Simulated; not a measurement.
## Run report: AlCu5, band-structure calculation

The run: band-structure calculation of AlCu5 (Pmmm, 6 atoms in the cell). Method and program: DFT r2SCAN, scalar-relativistic, plane waves, PAW, no spin polarisation.

The structure was made by a generator, so it may or may not be a known phase. Figures and captions count atoms from 1; the log counts them from 0 in places.

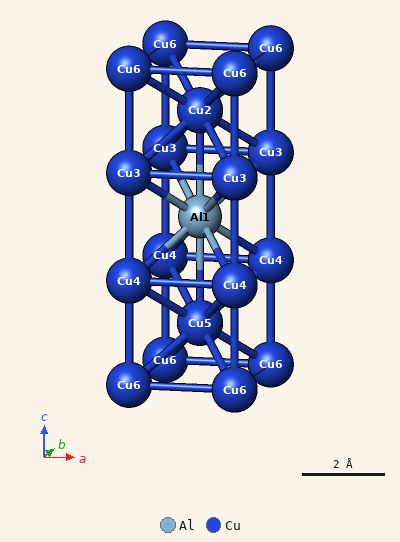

Fig. 1: The input geometry (ball-and-stick view of the cell of the calculation, seen slightly off an axis; atoms are numbered from 1 in the order of the input). An atom can appear more than once, as a periodic image. Near neighbours in the periodic cell (some may lie outside the picture): Al has 2 Al at 2.65 Å and 10 Cu at 2.60 to 2.64 Å; Cu has 1 Al at 2.64 Å and 11 Cu at 2.56 to 2.65 Å; Cu has 4 Al at 2.60 Å and 8 Cu at 2.58 to 2.67 Å; Cu has 12 Cu at 2.57 to 2.65 Å.

Input
```yaml
crystal:
  lattice:
    - [2.6548894431, 0.0, 0.0]
    - [0.0, 3.5763012524, 0.0]
    - [0.0, 0.0, 7.8354949092]
  atoms:
    - { symbol: Al, position: [0.5, 0.5, 0.5] }
    - { symbol: Cu, position: [0.5, 0.5, 0.8363362798] }
    - { symbol: Cu, position: [0.0, 0.0, 0.6704430126] }
    - { symbol: Cu, position: [0.0, 0.0, 0.3295569874] }
    - { symbol: Cu, position: [0.5, 0.5, 0.1636637202] }
    - { symbol: Cu, position: [0.0, 0.0, 0.0] }
basis:
  ecutwfc: 500
kpoints:
  mp_grid: { grid: [14, 12, 6] }
  band_path:
    path:
      - [[0.0, 0.0, 0.0], [0.5, 0.0, 0.0], [0.5, 0.5, 0.0], [0.0, 0.5, 0.0], [0.0, 0.0, 0.0], [0.0, 0.0, 0.5], [0.5, 0.0, 0.5], [0.5, 0.5, 0.5], [0.0, 0.5, 0.5], [0.0, 0.0, 0.5]]
      - [[0.5, 0.0, 0.0], [0.5, 0.0, 0.5]]
      - [[0.0, 0.5, 0.0], [0.0, 0.5, 0.5]]
      - [[0.5, 0.5, 0.0], [0.5, 0.5, 0.5]]
    npoints: 14
hamiltonian:
  xc: r2scan
scf:
  occupations: { method: gaussian, width: 0.1 }
  n_extra_bands: 15
output:
  forces: true
  stress: true
  eigenvalues: true
  populations: true
  dos: { projected: true, de: 0.02, nscf_kmesh: { grid: [17, 15, 8] } }
  bader: true
  write_density: true
  write_potential: true
  elf: true
  volumetric_format: npy
```

Run on 4 threads of Intel Xeon @ 2.50GHz (Skylake/Cascade Lake), 256 GiB of memory available, shared host.

Command:
```bash
dft run input.yaml --threads 4 --pin off --max-ram 8192MiB --backend cpu --events-out ev --progress --plain --runs-dir out
```

What the program printed
```
scf.n_extra_bands = 15 over 49 filled bands (N_el = 98.0): the run solves 64 bands
Engine: dft, x86_64-unknown-linux-gnu
Pseudopotentials: kind: paw
Pseudopotential: Al, paw, valence charge 3, recommended cutoff 500 eV (meta_gga), Al.paw
Pseudopotential: Cu, paw, valence charge 19, recommended cutoff 500 eV (meta_gga), Cu.paw
Functional definition: r2SCAN
  parameter k0 = 0.174
  parameter k1 = 0.065
  parameter a1 = 4.9479
  exchange = r2scan_x(k0 = k0, k1 = k1, a1 = a1)
  correlation = r2scan_c
Crystal: 6 atoms, lattice volume = 74.396 Å³
Basis set: ecut = 500 eV, 1881 PW (Γ), exchange–correlation on 80×108×240 points (64 copies of the dense FFT grid, shifted against one another)
Bands: 64, of which v1, the nominal top of the filled ones, is band 49 counted from 1 (48 counted from 0)
Symmetry: 8 space group operations
Space group: Pmmm (ITA 47), of the structure as read, at distance tolerance 4.2e-5 Å
k-points: 224 of 1008
Non-local potential: Al, projectors of the file, l = 0: 2, l = 1: 2, l = 2: 1
Non-local potential: Cu, projectors of the file, l = 0: 3, l = 1: 2, l = 2: 3, l = 3: 1
PAW form: soft (Blöchl's): semilocal exchange-correlation on the pseudo side does not see the compensation charge
PAW frozen core: Al, regenerated for the run's functional (the file was generated under x = pbe(κ = 0.804, μ = 0.2195149727645171), c = pbe(β = 0.06672455060314922))
PAW frozen core: Cu, regenerated for the run's functional (the file was generated under x = pbe(κ = 0.804, μ = 0.2195149727645171), c = pbe(β = 0.06672455060314922))
PAW one-centre angular grid: Al, 302 points (default); XC on 160 Gauss nodes
PAW one-centre angular grid: Cu, 590 points (default); XC on 160 Gauss nodes
Initial density: superposition of atomic densities (neutral atoms: chi_scale 0, normalization atom), corrected by the library's trained network
Initial wavefunctions: pseudopotential atomic-orbital guess
Functional: x = r2scan, c = r2scan; τ floored in thin density (d = 2e-4 eV/Å³)
SCF iter   1: F=—  HF=-33697.217800 eV  |F-HF|=—  |Δ(HF+E_count)|=         —  Δρ=4.01e-2  dr2=7.50e-1  dr2_τ=9.87e-3  ethr=1.77e-3  ⟨swp⟩=5.0  Hψ=52141  notcnv=0  defer=361
preconditioner: auto → Kerker (q_TF=auto, 2.857 Å⁻¹)  [metal: Δε(μ)=0.001 eV  Ē_g=12.062 eV  σ=0.100 eV  W_gap=0.00  n_scr=22 (ndim 8)  ℏωp=32.8 eV  f_vac=0.001  D(μ)=1.57/eV (n_scr^D=10)]
SCF iter   2: F=—  HF=-33697.170104 eV  |F-HF|=—  |Δ(HF+E_count)|=   4.77e-2  Δρ=1.56e-2  dr2=7.43e-2  dr2_τ=6.56e-3  ethr=7.66e-4  ⟨swp⟩=2.0  Hψ=23946  notcnv=0  defer=1930
SCF iter   3: F=—  HF=-33697.115741 eV  |F-HF|=—  |Δ(HF+E_count)|=   5.44e-2  Δρ=8.72e-3  dr2=5.28e-2  dr2_τ=2.07e-4  ethr=7.58e-5  ⟨swp⟩=2.0  Hψ=24442  notcnv=0  defer=1930
SCF iter   4: F=—  HF=-33697.104188 eV  |F-HF|=—  |Δ(HF+E_count)|=   1.16e-2  Δρ=1.78e-3  dr2=3.08e-3  dr2_τ=4.36e-5  ethr=5.39e-5  ⟨swp⟩=1.1  Hψ=16425  notcnv=0  defer=1927
SCF iter   5: F=—  HF=-33697.105850 eV  |F-HF|=—  |Δ(HF+E_count)|=   1.66e-3  Δρ=3.69e-3  dr2=7.69e-3  dr2_τ=3.77e-5  ethr=3.14e-6  ⟨swp⟩=2.0  Hψ=22956  notcnv=0  defer=1927
SCF iter   6: F=—  HF=-33697.104738 eV  |F-HF|=—  |Δ(HF+E_count)|=   1.11e-3  Δρ=6.37e-4  dr2=4.18e-4  dr2_τ=2.37e-6  ethr=3.14e-6  ⟨swp⟩=2.0  Hψ=18556  notcnv=0  defer=1927
SCF iter   7: F=—  HF=-33697.104676 eV  |F-HF|=—  |Δ(HF+E_count)|=   6.22e-5  Δρ=3.33e-4  dr2=6.63e-5  dr2_τ=3.48e-7  ethr=4.26e-7  ⟨swp⟩=2.2  Hψ=18136  notcnv=0  defer=1927
SCF iter   8: F=—  HF=-33697.104677 eV  |F-HF|=—  |Δ(HF+E_count)|=   1.16e-6  Δρ=5.29e-4  dr2=1.33e-4  dr2_τ=7.00e-7  ethr=6.76e-8  ⟨swp⟩=2.0  Hψ=22509  notcnv=0  defer=1927
SCF iter   9: F=—  HF=-33697.104652 eV  |F-HF|=—  |Δ(HF+E_count)|=   2.48e-5  Δρ=6.43e-5  dr2=1.87e-6  dr2_τ=3.28e-8  ethr=6.76e-8  ⟨swp⟩=2.0  Hψ=18245  notcnv=0  defer=1927
SCF iter  10: F=-33697.104652 eV  HF=-33697.104652 eV  |F-HF|=4.69e-8  |Δ(HF+E_count)|=   1.11e-7  Δρ=1.28e-5  dr2=8.79e-8  dr2_τ=8.32e-10  ethr=1.02e-10  ⟨swp⟩=11.3  Hψ=104879  notcnv=0
SCF 1 converged in 10 iterations: F = -33697.104652 eV  dr2 = 8.79e-8
  greatest PAW one-centre occupation: 1.000 electrons in one spin orbital (limit 2), on the Cu atom at site 5 (counted from 0), in its partial waves of l = 0
```

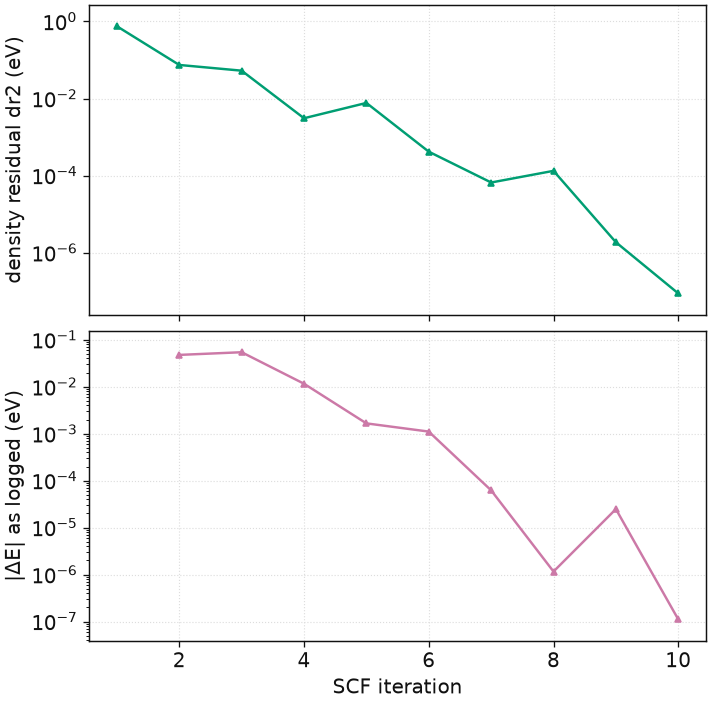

Fig. 2: Convergence of the self-consistent field: density residual dr2 and size of the energy change against the SCF iteration. The residual falls unevenly and jumps up by a factor of two or more 2 times on the way down.

```
NSCF: frozen V_eff on 172 k-points
NSCF: frozen V_eff on 360 k-points
SCF converged after 10 iterations
Free energy (F): -33697.104652 eV
Harris-Foulkes:  -33697.104652 eV  (|F-HF|=4.69e-8)
Internal energy: -33697.095554 eV  (E = F + TS)
E sigma→0 (E₀):  -33697.100103 eV
Entropy (-TS):   -0.009099 eV (-1.516 meV/atom)
Fermi energy:    15.005411 eV
--- Per-component energies (eV) ---
  E_band       = -2068.078441
  E_kinetic    = 1521.218061
  E_local      = -24121.701484  (includes V_loc(G=0)·N_el)
  E_nonlocal   = 1985.056412
  E_hartree    = 10807.197200
  E_xc         = -455.472399
  E_vxc        = -654.677532  (∫ρ·V_xc dr)
  E_paw        = -8863.551032  (= ΣΔE_a)
  E_vpaw       = -2458.822716  (= ΣTr[D̂ρ^β])
  E_aug_tail   = 0.000686  (compensation charges beyond the density's cutoff)
  E_vtau       = 46.427712  (kinetic-family band-sum trace: ∫τ·v_τ [+ j·A + Jᵃ·Aᵃ] dr)
  E_ewald      = -14568.277349
  E_core_change = -1.565648  (= ΣΔE_core)
  E_smearing   = -0.009099  (= −TS)
  E_closure    = 0.000000  (closes the sum)
  Σ components = -33697.104652   (vs F -33697.104652, Δ=0.00e0)
--- Forces (eV/Å), atoms counted from 1 ---
  atom   1  Al     0.00000000    -0.00000000     0.00000000
  atom   2  Cu     0.00000000     0.00000000     0.03460392
  atom   3  Cu     0.00000000     0.00000000     0.05947121
  atom   4  Cu    -0.00000000    -0.00000000    -0.05947121
  atom   5  Cu    -0.00000000    -0.00000000    -0.03460392
  atom   6  Cu     0.00000000     0.00000000     0.00000000
  max |Σ_I F_I| component: 6.94e-18 eV/Å
--- Stress (GPa, compression-positive) ---
       -5.416681      -0.000000      -0.000000
       -0.000000      -5.600442      -0.000000
       -0.000000      -0.000000      -5.475396
  P = ⅓ Tr σ = -5.4975 GPa (-54.975 kbar)
--- Band table (eV; the first three rows and the last of 224) ---
  k-point 0: bands = ["-101.9630", "-101.9617", "-101.4635", "-101.4611", "-101.3284", "-57.8089", "-57.8074", "-57.7648", "-57.7527", "-57.7513", "-57.7477", "-57.3361", "-57.3097", "-57.2804", "-57.2688", "-57.2445", "-57.2403", "-57.1526", "-57.1503", "-57.1214", "4.2242", "7.2223", "7.2930", "10.0948", "10.5108", "10.5225", "10.6522", "10.9642", "11.0251", "11.2453", "11.4532", "11.5944", "11.7323", "11.7834", "11.8880", "11.8901", "11.9149", "12.1321", "12.2018", "12.3395", "12.4013", "12.5025", "12.7574", "12.8209", "12.8309", "12.8481", "12.9825", "13.3059", "15.7673", "16.6627", "17.0092", "19.5646", "19.7311", "20.1774", "23.2649", "23.5312", "25.5057", "26.9156", "27.0447", "27.4954", "28.6517", "29.0979", "29.3666", "29.5456"]
  k-point 1: bands = ["-101.9630", "-101.9617", "-101.4635", "-101.4611", "-101.3284", "-57.8089", "-57.8074", "-57.7649", "-57.7527", "-57.7513", "-57.7475", "-57.3361", "-57.3097", "-57.2804", "-57.2688", "-57.2445", "-57.2403", "-57.1526", "-57.1503", "-57.1214", "4.2664", "6.5864", "8.0325", "10.1233", "10.4376", "10.5322", "10.6107", "10.9476", "10.9973", "11.2525", "11.4406", "11.6659", "11.7381", "11.7834", "11.8785", "11.8909", "11.9066", "12.1365", "12.1724", "12.3455", "12.4132", "12.5023", "12.7166", "12.7482", "12.8452", "12.9379", "12.9741", "13.3066", "15.4943", "15.9248", "18.3970", "18.9331", "19.5662", "21.0734", "23.0301", "23.9169", "25.5657", "25.6401", "26.4281", "27.3897", "28.3807", "28.7817", "29.8060", "30.2320"]
  k-point 2: bands = ["-101.9630", "-101.9617", "-101.4635", "-101.4611", "-101.3284", "-57.8089", "-57.8074", "-57.7652", "-57.7527", "-57.7513", "-57.7473", "-57.3361", "-57.3097", "-57.2804", "-57.2688", "-57.2445", "-57.2403", "-57.1526", "-57.1503", "-57.1214", "4.3652", "6.0971", "8.8227", "10.1812", "10.2008", "10.5165", "10.5867", "10.8795", "10.9185", "11.2843", "11.4298", "11.7523", "11.7793", "11.8196", "11.8572", "11.8916", "11.8977", "12.1153", "12.1438", "12.3572", "12.4383", "12.5017", "12.5650", "12.6947", "12.8394", "12.9565", "13.1736", "13.3078", "14.4795", "16.3234", "18.0871", "19.5469", "20.1121", "22.2237", "22.8000", "23.8838", "24.6590", "25.0465", "25.7079", "26.5486", "27.7644", "28.6611", "31.3082", "31.4490"]
  k-point 223: bands = ["-101.9603", "-101.9590", "-101.4606", "-101.4584", "-101.3260", "-57.8061", "-57.8046", "-57.7903", "-57.7887", "-57.7617", "-57.7439", "-57.3329", "-57.3057", "-57.2855", "-57.2763", "-57.2761", "-57.2664", "-57.1523", "-57.1507", "-57.1500", "9.5752", "9.8741", "10.1949", "10.2538", "10.3354", "10.5454", "10.9976", "11.0573", "11.2150", "11.3616", "11.4746", "11.5780", "11.6086", "11.6403", "11.7776", "11.8136", "11.8516", "12.0313", "12.2887", "12.3888", "12.4687", "12.9006", "13.0836", "13.1235", "13.2649", "14.2350", "14.5107", "14.7297", "14.7700", "15.6295", "16.3677", "18.1729", "18.6269", "19.8184", "19.8838", "20.1298", "20.3766", "20.5318", "22.0824", "22.1053", "23.0373", "29.5915", "29.9052", "30.0654"]
--- Löwdin populations: 6 sites ---
  site symbol       q [e]
     0     Al      3.7674
     1     Cu     18.7503
     2     Cu     18.5661
     3     Cu     18.5661
     4     Cu     18.7503
     5     Cu     18.8346
  spilling = 0.007809 (of n_electrons = 98.000000)
--- Bader charges: 6 sites ---
  site symbol  charge [e]  shift [e]
     0     Al      1.2737     0.0002
     1     Cu     -0.1052     0.0002
     2     Cu     -0.5271     0.0003
     3     Cu     -0.5271     0.0003
     4     Cu     -0.1052     0.0002
     5     Cu     -0.0090     0.0000
  estimated error of the sums over rays = 3.6e-4 e
```

File bader_charges.tsv
```
# site	symbol	x_ang	y_ang	z_ang	partial_charge_e	electrons	volume_ang3	relative_density_drop	shared_charge_e	partial_wave_shift_e
# quadrature_error_electrons = 3.6e-4
0	Al	1.3274	1.7882	3.9177	1.27370	11.72630	8.82	-	1.27370	0.00022
1	Cu	1.3274	1.7882	6.5531	-0.10519	29.10519	12.54	-	-0.10519	0.00019
2	Cu	0.0000	0.0000	5.2533	-0.52715	29.52715	14.14	-	-0.52715	0.00030
3	Cu	0.0000	0.0000	2.5822	-0.52715	29.52715	14.14	-	-0.52715	0.00030
4	Cu	1.3274	1.7882	1.2824	-0.10521	29.10521	12.54	-	-0.10521	0.00019
5	Cu	0.0000	0.0000	0.0000	-0.00900	29.00900	12.21	-	-0.00900	0.00001
```

File populations.tsv
```
# site	symbol	l	j	q
# orbitals = lowdin
# n_electrons = 98.000000
# spilling = 0.007809
0	Al	0_3S	-	1.035729
0	Al	1_3P	-	2.731713
1	Cu	0_3S	-	1.995049
1	Cu	0_4S	-	0.963499
1	Cu	1_3P	-	5.998721
1	Cu	2_3D	-	9.793004
2	Cu	0_3S	-	1.991465
2	Cu	0_4S	-	0.818983
2	Cu	1_3P	-	5.997772
2	Cu	2_3D	-	9.757841
3	Cu	0_3S	-	1.991465
3	Cu	0_4S	-	0.818983
3	Cu	1_3P	-	5.997772
3	Cu	2_3D	-	9.757841
4	Cu	0_3S	-	1.995049
4	Cu	0_4S	-	0.963499
4	Cu	1_3P	-	5.998721
4	Cu	2_3D	-	9.793004
5	Cu	0_3S	-	1.996406
5	Cu	0_4S	-	1.036441
5	Cu	1_3P	-	5.999056
5	Cu	2_3D	-	9.802713
```

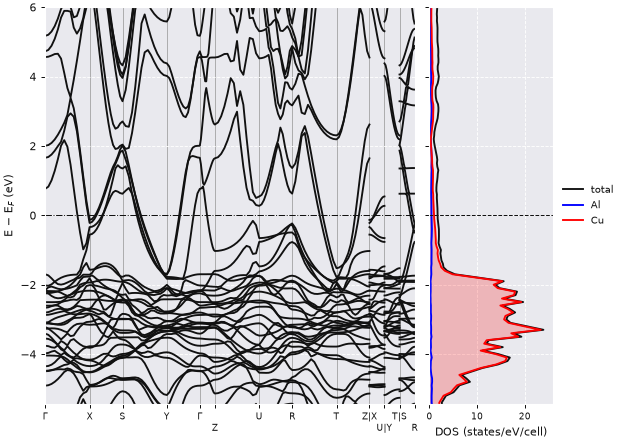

Fig. 3: Band structure along Γ–X–S–Y–Γ–Z–U–R–T–Z|X–U|Y–T|S–R and density of states (projected on Löwdin-orthogonalised atomic shells), with energies from the Fermi level. Bands cross the Fermi level: a metal at this level of theory.

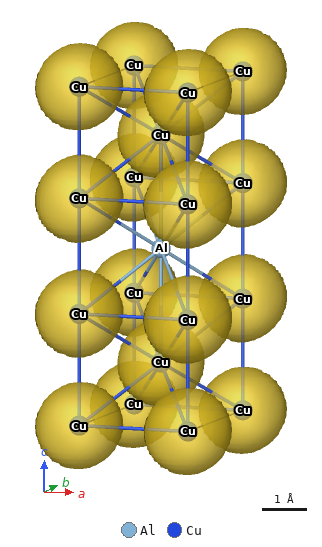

Fig. 4: Isosurface of the valence pseudo-density at 0.4 e/Å³ (yellow), seen slightly off an axis. Sticks mark near contacts. The outline is the cell set on symmetry axes. At this value the density breaks into separate islands; it holds about 85 % of the electrons treated as valence (semicore included). It is pinched off along the Cu–Cu (2.56 Å), Al–Cu (2.60 Å), Al–Al (2.65 Å) and Cu–Cu (2.65 Å) contacts. On the grid the lowest density along these lines, outside the cores, is 0.25 e/Å³ (Cu–Cu, 2.56 Å), 0.22 e/Å³ (Al–Cu, 2.60 Å), 0.23 e/Å³ (Al–Al, 2.65 Å) and 0.24 e/Å³ (Cu–Cu, 2.65 Å). The plotted fields are those of the smooth pseudo-waves, so they aren't physical inside the PAW spheres.

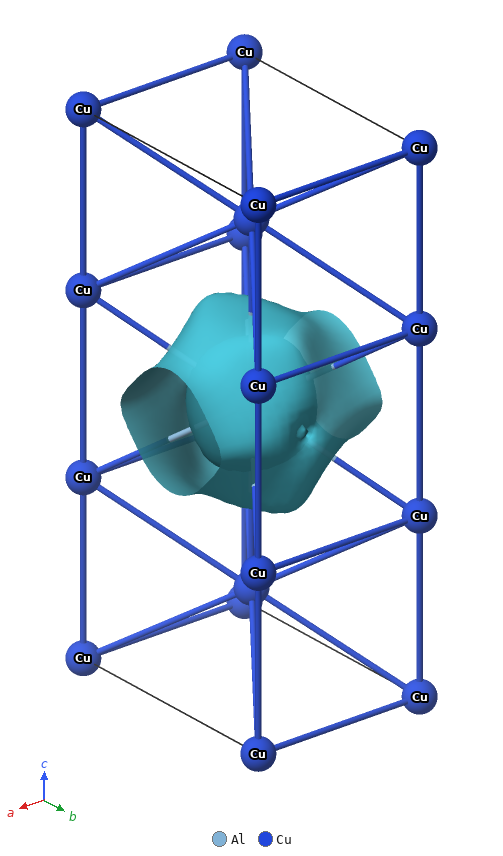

Fig. 5: Isosurface of the ELF at 0.45 (cyan), seen at an oblique angle. Core shells and regions of very low density are left out. Sticks mark near contacts. The outline is the cell set on symmetry axes. Profiles from the grid: Cu–Cu (2.56 Å): the ELF is about 0.20 at the midpoint; no localised pair between them. Al–Cu (2.60 Å): the ELF is about 0.40 at the midpoint; no shared electron pair.

Results in brief

```tsv
quantity	value
outcome	converged
space group (tolerance 0.01 Å)	Pmmm (47)
electrons treated	98
free energy	−33697.1047 eV
Fermi energy	15.005 eV
gap on the k-point mesh	none (metallic)
pressure	−5.50 GPa
largest force (length of the vector)	0.059 eV/Å
wall time	2.2 min (CPU time 8.6 min)
peak memory	1.7 GiB
```

Remarks

The cell is under a tension of 5.5 GPa at this level, so it is not at its volume of zero pressure.
